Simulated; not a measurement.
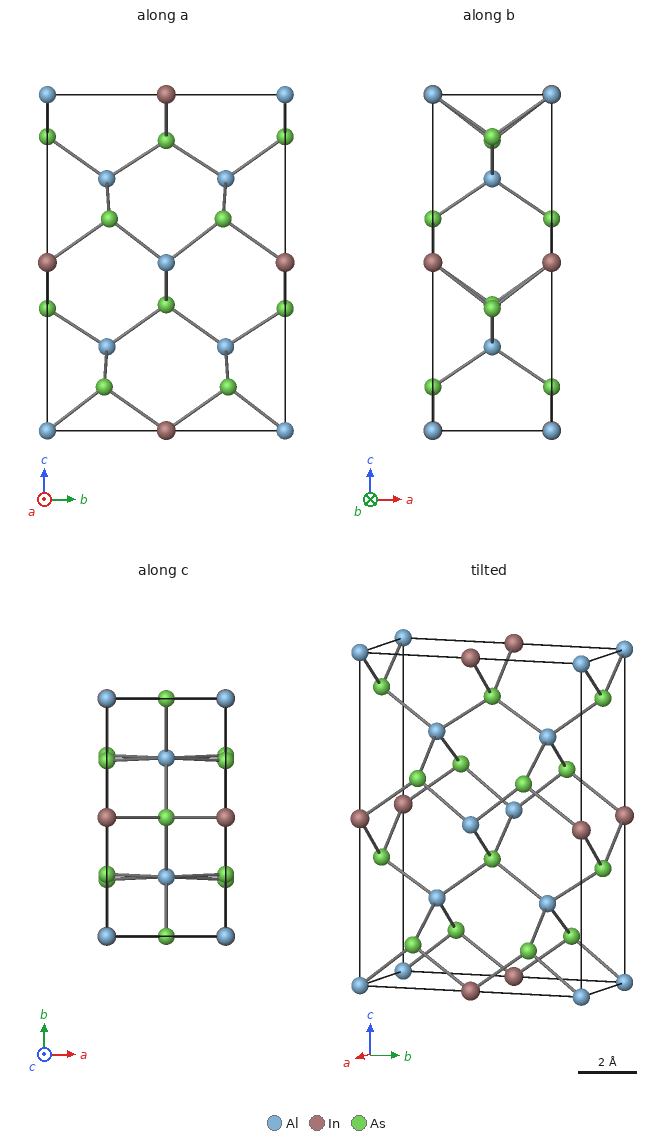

Crystal structure, ball-and-stick style, seen along the a axis, along the b axis, along the c axis and slightly off an axis. Lines trace the edges of the conventional unit cell.

Lattice parameters: a = 4.1267 Å, b = 8.2594 Å, c = 11.6781 Å, α = 90.000°, β = 90.000°, γ = 90.000°.

### Write the structure as a CIF with its space group and independent sites, with free fractional coordinates to two decimals.

```cif
data_structure
_symmetry_space_group_name_H-M 'A m m 2'
_symmetry_Int_Tables_number 38
_cell_length_a 4.1267
_cell_length_b 8.2594
_cell_length_c 11.6781
_cell_angle_alpha 90.000
_cell_angle_beta 90.000
_cell_angle_gamma 90.000
_cell_volume 398.04
loop_
_atom_site_label
_atom_site_type_symbol
_atom_site_symmetry_multiplicity
_atom_site_Wyckoff_symbol
_atom_site_fract_x
_atom_site_fract_y
_atom_site_fract_z
_atom_site_occupancy
Al1 Al 2 a 0.00 0.50 0.50 1
Al2 Al 4 e 0.50 0.25 0.25 1
In1 In 2 a 0.00 0.50 0.00 1
As1 As 4 d 0.00 0.76 0.13 1
As2 As 2 b 0.50 0.50 0.86 1
As3 As 2 b 0.50 0.50 0.3750 1
```

The initial geometry was a structure type filled with these elements by a generator (whether the compound takes this form wasn't checked). The geometry was optimised with the program, DFT PBE, scalar-relativistic, plane waves, PAW.

Run time: the PBE cell relaxation behind this (8 atoms in its input) took 29 s (wall time) on 4 threads of Intel Xeon Platinum 8259CL (Skylake/Cascade Lake), with a peak memory of 0.76 GiB. The command was `dft run input.yaml --threads 4 --pin off --max-ram 8192MiB --backend cpu --events-out ev --progress --plain --runs-dir out`. The host was shared with other jobs. The program was a development build.
